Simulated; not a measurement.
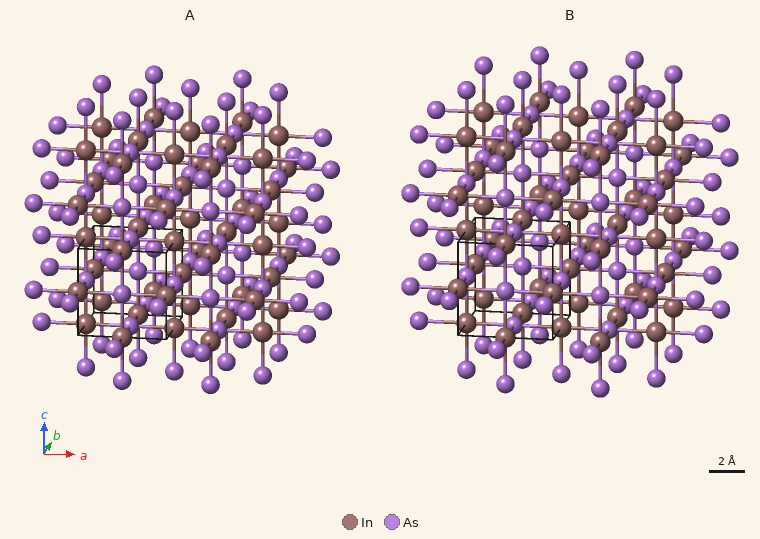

Two geometries of solid InAs (a generated structure, set up in Pm-3m) (coarse preliminary run), drawn at one scale. One is the start of a relaxation, the other its converged end. The picture is a ball-and-stick view of the cell of the calculation, repeated 2 × 2 × 2 with one cell outlined, seen slightly off an axis.

Method: DFT PBE, scalar-relativistic, plane waves, PAW. Settings: plane-wave cutoff 420 eV; k-point mesh 4 × 4 × 4; occupations gaussian; smearing width 0.1 eV; no spin polarisation; cell and atoms relaxed; force threshold 0.04 eV/Å; at most 70 steps.

**Which geometry has the lower energy?**

Structure B is the relaxed one. The energy falls by 201 meV per atom in 3 accepted moves (4 points after the start). All forces vanish by symmetry, so only the cell relaxes. Pressure: 14.59 GPa at the start and 0.00 GPa at the end. The SCF was repeated once at an unchanged geometry on a basis and grid sized afresh for the cell, which shifted the energy by 1.5 meV per atom at most. No atom moves by more than 0.005 Å relative to the cell. The drawn cell changes as follows: a = b = c 5.164 → 5.545 Å (+7.4 %); the volume changes by +23.8 %. Some distances before and after: As–In 2.582 → 2.772 Å. The space group stays Pm-3m (No. 221). The run took 22 s on 1 thread of Arm Neoverse V2 (shared host), peak memory 0.43 GiB.
